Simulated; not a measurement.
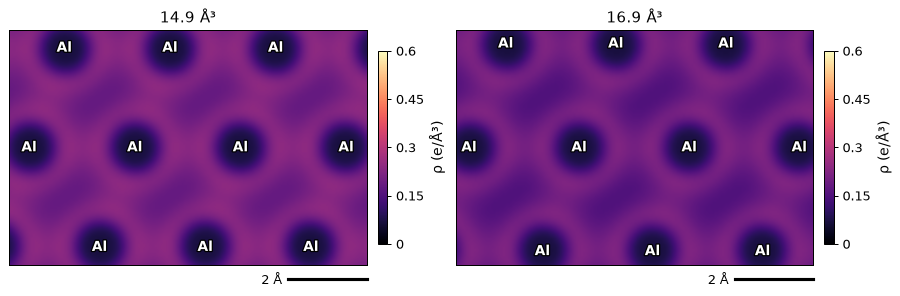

Al. The valence electron density of cells scaled evenly to different volumes (given per atom above each panel), on the (011̄) plane of each (indices in the axes of the cell below), at one length scale and on one colour scale.

A generated structure, not necessarily the stable one; computed without spin polarisation.

Method: DFT, LDA (PW92), plane waves (420 eV) with PAW, scalar-relativistic.

The density is the valence pseudo-density of a PAW calculation; it isn't the true density close to the nuclei.

The largest cell:

```xyz
1
Lattice="-1.6162 1.6162 1.6162 1.6162 -1.6162 1.6162 1.6162 1.6162 -1.6162" Properties=species:S:1:pos:R:3 pbc="T T T"
Al    0.0000    0.0000    0.0000
```

| volume (Å³/atom) | Al–Al contact in the plane (Å) | ρ at its midpoint (e/Å³) | pressure (GPa) | 
| --- | --- | --- | --- |
| 14.94 | 2.687 | 0.234 | 7.2 | 
| 16.24 | 2.763 | ? | ? | 
| 16.89 | 2.799 | 0.204 | −2.7 | 

Q: Estimate the missing row, and compare with the calculation.

A: Over the known rows ln ρ falls by 1.23 per Å of Al–Al distance (the line through the two), which gives 0.213 e/Å³ at 2.763 Å; the calculation gives 0.214 e/Å³. For the pressure, a straight line in volume between the neighbouring rows gives 0.6 GPa; the calculation gives −0.1, lower because pressure rises ever faster on compression.

Run times: 3 timed runs behind this took 0.6 to 0.62 s of wall time each, on 2 threads of Arm Neoverse V2. The hosts were shared, so the times are rough. The program was a development build.
